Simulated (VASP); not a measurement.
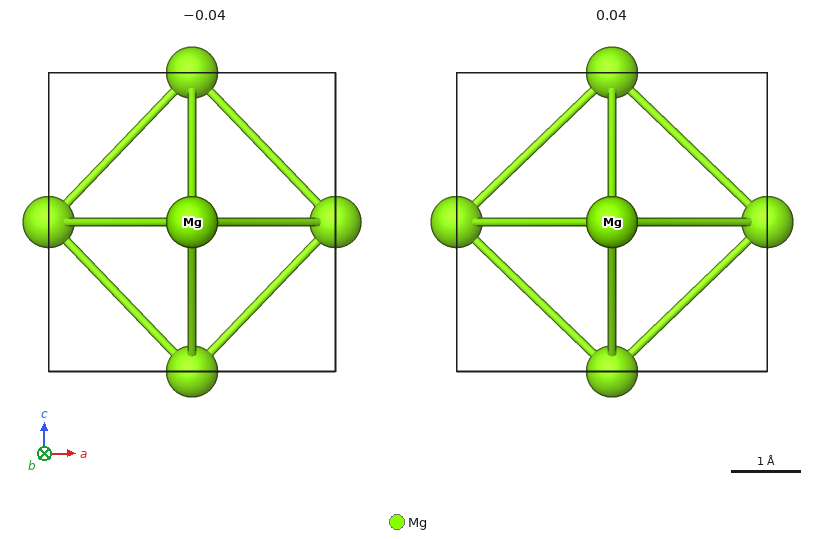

Crystalline Mg (a generated structure, set up in P4/mmm), held at several strains, with the atoms relaxed (per unit of the tabulated number the cell is strained by 1.0 along a). The picture shows the first and the last member. A ball-and-stick model of the cell of the calculation, seen along the b axis.

Computed with VASP 6.6.1: PBE, VASP PAW PBE potentials, recommended. Settings: plane-wave cutoff 520 eV; k-point mesh 6 × 6 × 6; occupations fermi-dirac; smearing width 0.05 eV; no spin polarisation.

```tsv
strain	energy (meV/atom)
−0.04	2.11
−0.02	0.36
−0.01	0.12
0.0	0.00
0.01	−0.03
0.02	?
0.04	0.05
```

### One row is withheld. What does the calculation give there?

A parabola through three neighbouring rows (0.0, 0.01, 0.04) gives, with Lagrange weights, (−0.5000)(0.00) + (1.3333)(−0.03) + (0.1667)(0.05) = −0.03 meV/atom. The calculation gives −0.02 meV/atom. The estimate is 0.01 meV/atom too low. From the first member to the last: Mg–Mg 3.043 → 3.167 Å.

The whole series:

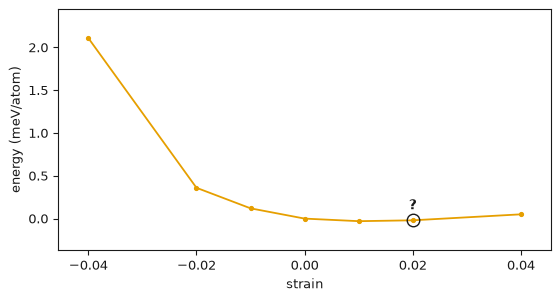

Cost: 5 timed runs behind this (PBE relaxation; inputs of 3 atoms) needed 5.5 to 8.3 s of wall time each (median 7.8 s), on one MPI rank of Intel Xeon 6975P-C (Granite Rapids). Launch command: `mpirun -np 1 vasp_std > vasp.out`. The hosts were shared with other jobs.
